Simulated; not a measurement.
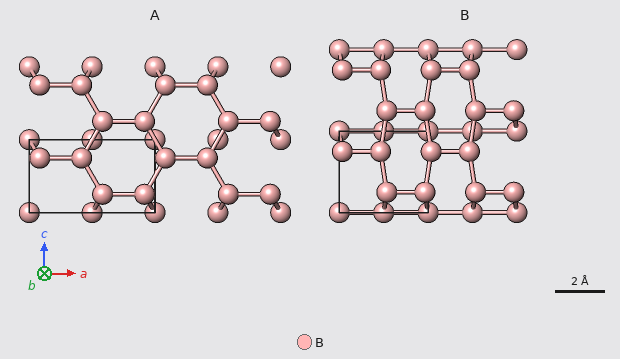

Two geometries of a crystal of B (a generated structure, set up in Pmma) (coarse preliminary run), drawn at one scale. One is the start of a relaxation, the other its converged end. The picture is a ball-and-stick view of the cell of the calculation, repeated 2 × 1 × 2 with one cell outlined, seen along the b axis.

The calculation used an electronic-structure code, DFT PBE, scalar-relativistic, plane waves, PAW. (plane-wave cutoff 420 eV; k-point mesh 6 × 4 × 6; occupations gaussian; smearing width 0.1 eV; no spin polarisation; cell and atoms relaxed; force threshold 0.04 eV/Å; at most 70 steps)

Question: Which one is relaxed?

Answer: Structure A is the relaxed one. The largest moves relative to the cell, 0.25 Å, are those of B atoms. The drawn cell changes as follows: a 3.697 → 5.234 Å (+41.6 %), b 4.692 → 4.513 Å (−3.8 %), c 3.392 → 3.036 Å (−10.5 %); the volume changes by +21.9 %. Among the contacts that change: B–B 2.108 → 3.489 Å, B–B 1.849 → 2.617 Å, B–B 1.590 → 1.746 Å, B–B 1.715 → 1.610 Å. Near contacts open: B–B (1.85 → 2.62 Å). Among the angles between lasting bonds that change: B–B–B 162.6° → 120.3°, B–B–B 98.7° → 120.0°, B–B–B 118.5° → 105.1°. The space group stays Pmma (No. 51). The energy falls by 645 meV per atom in 14 accepted moves (16 points after the start). The largest force component goes from 2.6 to 0.0073 eV/Å. The pressure goes from 30.02 to −0.06 GPa. At 2 points the geometry stayed and the basis and grid were re-selected for the new cell (energy shift of 32.0 meV per atom at most each time).

The PBE cell relaxation behind this (8 atoms in its input) took 68 s of wall time on one thread of Arm Neoverse V1, with a peak memory of 0.32 GiB. The command was `dft run input.yaml --threads 1 --pin off --max-ram 2560MiB --backend cpu --events-out ev --progress --plain --runs-dir out`. The host was shared with other jobs. The program was a development build.
